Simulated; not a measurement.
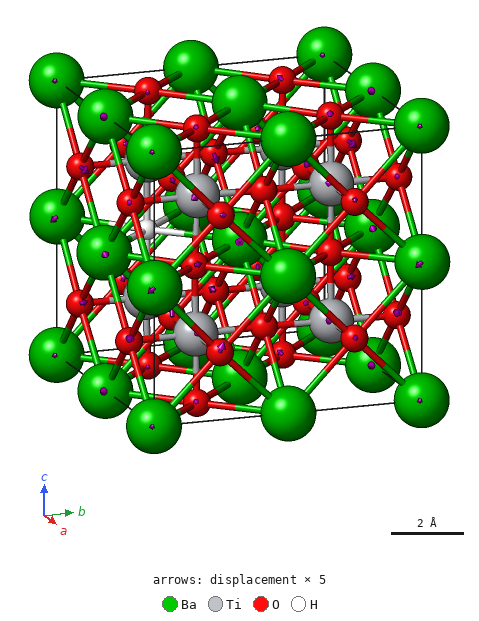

A relaxation of a defect cell of composition Ba₈Ti₈O₂₃H (cell charge −1). The starting structure is drawn; purple arrows show the displacements, 5 times their true length.

The picture is a ball-and-stick view of the cell of the calculation, seen slightly off an axis.

Level of theory: DFT, PBEsol, PAW, plane waves. (plane-wave cutoff 420 eV; k-point mesh 1 × 1 × 1; mesh shifted by (0.25, 0.25, 0.25); no spin polarisation; atoms relaxed in a fixed cell; force threshold 0.03 eV/Å; at most 80 steps)

Atoms of which element are displaced furthest, and by how much?

Answer. Titanium: up to 0.14 Å, against 0.08 Å for oxygen.

Describe the change and its energy.

Answer. Over 12 geometry steps the energy falls by 0.627 eV per cell of the calculation. Largest force component: 2.8 eV/Å at the start, 0.022 eV/Å at the end. The largest move is that of a Ti atom, 0.14 Å roughly along [0 1 −2]. By element the largest moves are Ti 0.14 Å, O 0.08 Å, Ba 0.06 Å, H 0.02 Å. The cell stays as it was. Some distances before and after: Ba–Ti 3.391 → 3.517 Å, H–Ti 1.953 → 2.077 Å, Ba–Ti 3.384 → 3.496 Å, Ba–Ti 3.503 → 3.394 Å. Bond angles that change, for instance: O–Ti–O 179.3° → 172.5°, Ba–O–Ti 86.9° → 93.5°, O–Ti–H 91.7° → 85.7°.

Limits of the set-up: the periodic images lie only 7.9 Å apart, so the values are limited by the cell's size; the cell is charged, on a uniform background, and energies carry no finite-size correction.

Cost: the PBEsol relaxation behind this (40 atoms in its input) took 45 s of wall time on 7 threads of Arm Neoverse V2. Command: `dft run in.yaml --threads 7 --pin off --max-ram 13300MiB --runs-dir r --events-out ev --progress --plain`. The host was shared with other jobs. The program was a development build.
